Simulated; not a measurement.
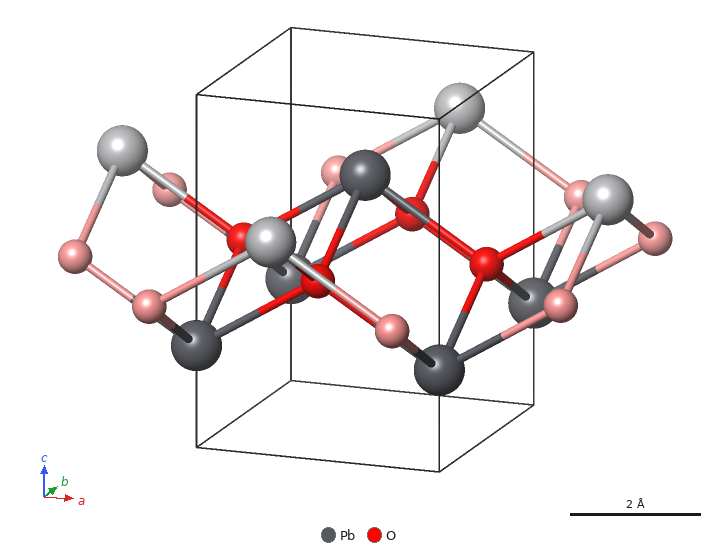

A ball-and-stick rendering, viewed slightly off an axis. The conventional unit cell is outlined; an atom on or near a face, edge or corner is repeated at each equivalent position. Atoms just outside the outline that bond to atoms inside are added, in fainter colours. Cell: a = 3.99 Å, b = 4.12 Å, c = 5.64 Å, α = 90.00°, β = 90.00°, γ = 90.00°.

Provenance: a structure type filled with these elements by a generator (whether the compound takes this form wasn't checked). Earlier steps of the study, as a rule a relaxation of our own, may have changed the cell and positions, so they can lie some per cent off the listed ones. It was the input of a calculation with the program.

What is this?

The material is PbO. The space group is Pmmn (No. 59); the lattice is primitive orthorhombic. In the cell are 2 Pb, 2 O, which makes 2 formula units. About every Pb there are four O at about 2.3 Å. The O atoms are each bonded to four Pb in a distorted tetrahedral arrangement at about 2.3 Å. The contacts within bonding distance build PbO layers parallel to (001).

Results below were computed with an electronic-structure code, DFT PBE, scalar-relativistic, plane waves, PAW; the settings were plane waves to 420 eV, k-point mesh 8×8×6, Gaussian smearing of 0.02 eV, no spin polarisation.

Classify it as metallic or gapped, with the value.

A semiconductor at this level, with a gap of 1.83 eV, indirect.

What does a Bader analysis give?

Pb +1.17 e; O -1.17 e.

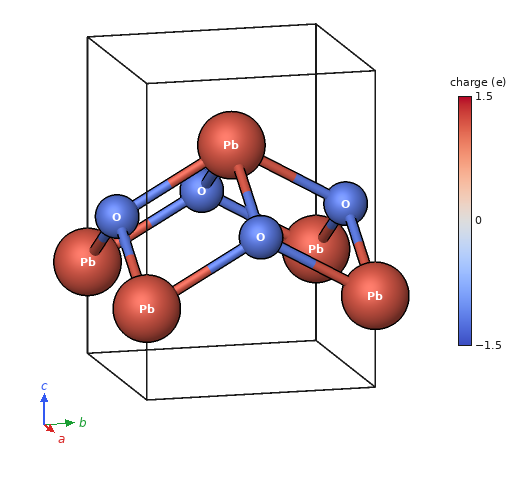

The atoms coloured by those charges. The run's cell of 4 atoms is drawn.

Is this the optimised geometry for these settings?

Yes. All forces vanish to within 0.01 eV/Å. The pressure is 0.0 GPa, close to zero.

Timing: the PBE single point behind this (4 atoms in its input) took 2.9 min of wall time on one thread of Intel Xeon at 2.5 GHz (Skylake/Cascade Lake), with a peak memory of 0.65 GiB. The command was `dft run input.yaml --threads 1 --pin off --max-ram 2560MiB --backend cpu --events-out ev --progress --plain --runs-dir out`. The host was shared, and the program was a development build.
